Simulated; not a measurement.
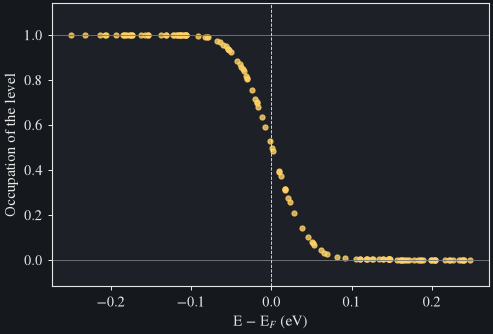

Occupations of the one-electron levels of the k mesh against their energy, from a run on CeC₂, space group C2/m, 3 atoms in the cell, with the program.

Which smearing scheme was used (Fermi-Dirac, Gaussian, Methfessel-Paxton or cold), and about what width?

Answer. Gaussian smearing with a width of 0.05 eV. The occupations stay between 0 and 1 and die off fast, as an error function; the slope at the Fermi level is 1/(√π × width).

Time and hardware: the run behind this (3 atoms in its input) needed 36 s on 4 threads of Arm Neoverse V1, with a peak memory of 0.94 GiB. The host was shared with other jobs. The program was a development build.
